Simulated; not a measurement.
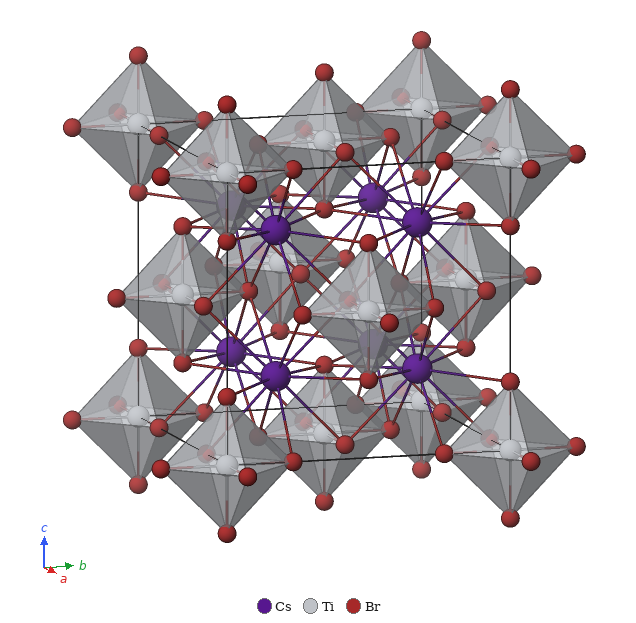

An orthographic polyhedral view of the structure, slightly off an axis. The parallelepiped is the conventional unit cell. Some atoms of the next cells are drawn as well.

Cs2TiBr6, space group Fm-3m (No. 225), a = 10.830 Å, b = 10.830 Å, c = 10.830 Å, α = 90.00°, β = 90.00°, γ = 90.00°. The initial geometry was a structure type filled with these elements by a generator (whether the compound takes this form wasn't checked). Earlier steps of the study may have refined or changed the cell and positions. It was run through an electronic-structure code as a DFT input.

This one geometry was computed with an electronic-structure code (DFT, plane waves, PAW) at six levels of theory: PBE with spin-orbit coupling, HSE06, r2SCAN, LDA, PBE0 and PBE. It was relaxed beforehand with r2SCAN.

> Which level gives the highest pressure at this volume, and what does that say about its equilibrium volume?

Highest: PBE with spin-orbit coupling (0.8 GPa) and PBE (0.8 GPa), which points to the largest equilibrium volume. Lowest, with the smallest volume: LDA (-2.3 GPa). Levels within 0.5 GPa of each other can't be told apart.

> How does the band gap change with the level of theory?

LDA: a gap of 1.47 eV, indirect; PBE with spin-orbit coupling: a gap of 1.49 eV, indirect; PBE: a gap of 1.58 eV, indirect; r2SCAN: a gap of 1.85 eV, indirect; HSE06: a gap of 2.76 eV, indirect; PBE0: a gap of 3.50 eV, indirect.

> Collect the results in a table.

| level | cutoff (eV) | k-mesh of the run's cell | gap (eV) | pressure (GPa) |
| --- | --- | --- | --- | --- |
| PBE with spin-orbit coupling | 420 | 4×4×4 | 1.49 | 0.8 |
| HSE06 | 420 | 2×2×2 | 2.76 | 0.1 |
| r2SCAN | 500 | 4×4×4 | 1.85 | 0.0 |
| LDA | 420 | 4×4×4 | 1.47 | -2.3 |
| PBE0 | 420 | 2×2×2 | 3.50 | 0.1 |
| PBE | 420 | 4×4×4 | 1.58 | 0.8 |

Gaps are taken on the k-mesh, the band path or extra points of each run.

Timing: 6 timed runs behind this (inputs of 9 atoms) took 3.8 to 66 s of wall time each (median 25 s), on 4 threads of Arm Neoverse V1. For example: LDA single point, 3.8 s; r2SCAN single point, 7.5 s; PBE band structure, 9 s; HSE06 single point, 63 s; PBE0 single point, 66 s. Launch command: `dft run input.yaml --threads 4 --pin off --max-ram 7372MiB --backend cpu --events-out ev --progress --plain --runs-dir out`. This isn't a like-for-like benchmark. The hosts were shared, so the times are rough. The program was a development build.
